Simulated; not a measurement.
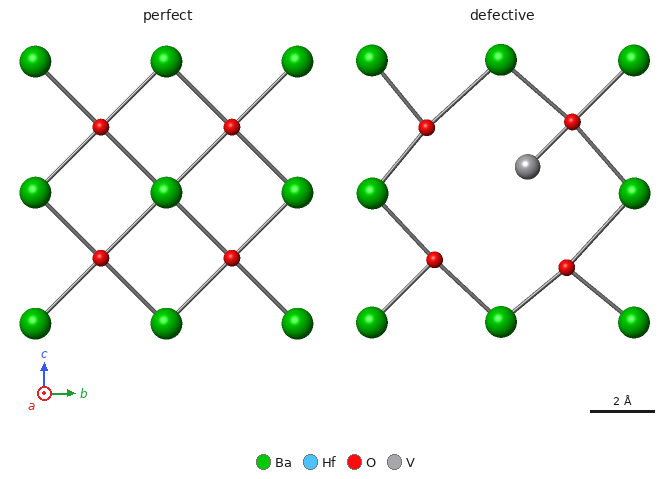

Left: perfect BaHfO₃. Right: the same region with one point defect, after relaxing the atoms in a supercell of 40 sites. The picture is a ball-and-stick view of the atoms within 6.0 Å of one point, in a slice 3.4 Å thick across the line of sight, seen along the a axis.

Level of theory: DFT, PBEsol, PAW, plane waves. (plane-wave cutoff 420 eV; k-point mesh 1 × 1 × 1; mesh shifted by (0.25, 0.25, 0.25); collinear spin) Fermi-Dirac smearing of 0.01 eV. The axes drawn are those of the host's conventional cell.

Question: What kind of defect was made?

Answer: A barium atom is replaced by vanadium.

The charge state of the cell is 0.

Question: What does the relaxation do around it?

Answer: In the host the Ba atom has 12 O at 2.94 Å; the V atom ends with 5 O at 2.01 to 2.19 Å. Of the host's atoms, an oxygen atom moves furthest from its site, by 0.43 Å. The V atom itself moves 1.18 Å from where it was put. The cell's net moment is 3.00 μB.

Limits of the set-up: the periodic images lie only 8.3 Å apart, so the values are limited by the cell's size.

The PBEsol relaxation behind this (40 atoms in its input) took 14 s (wall time) on one NVIDIA GB200 GPU, with 8 threads of Arm Neoverse V2. The command was `dft run in.yaml --threads 8 --pin off --max-ram 118750MiB --runs-dir r --events-out ev --progress --plain --backend cuda --devices 0, --max-vram 170GiB`. The machine was shared, and the program was a development build.
